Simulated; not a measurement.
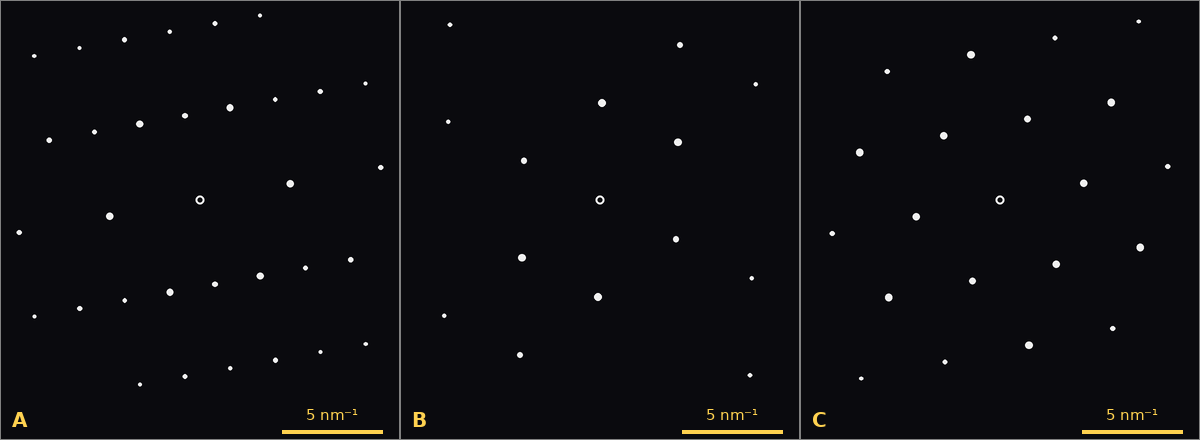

Kinematic zone-axis patterns, calculated for 200 keV electrons with B = 0.5 Å².

All three come from Rh, space group P6_3/mmc (No. 194), a = 2.701 Å, c = 4.358 Å (hexagonal axes). Structure: the input geometry of an electronic-structure calculation (not necessarily at equilibrium); the starting structure was generated, so it need not be a known form of this composition.

Q: Assign the zone axes [001], [100], [101] to A, B and C.

A: A is [100]: rectangular net of 0 0 1 (itself extinct) at d = 4.36 Å and 0 1 0 at d = 2.34 Å, at 90.0°. B is [101]: centred rectangular net of 0 1 0 at d = 2.34 Å and 1 0 -1 at d = 2.06 Å, at 63.9°. C is [001]: hexagonal net of 1 0 0 at d = 2.34 Å and 0 1 0 at d = 2.34 Å, at 60.0°.

Time and hardware: a run of the calculation behind this (2 atoms in its input) took 37 s of wall time on 2 threads of Intel Xeon Platinum 8375C (Ice Lake), with a peak memory of 0.7 GiB. The host was shared, and the program was a development build.
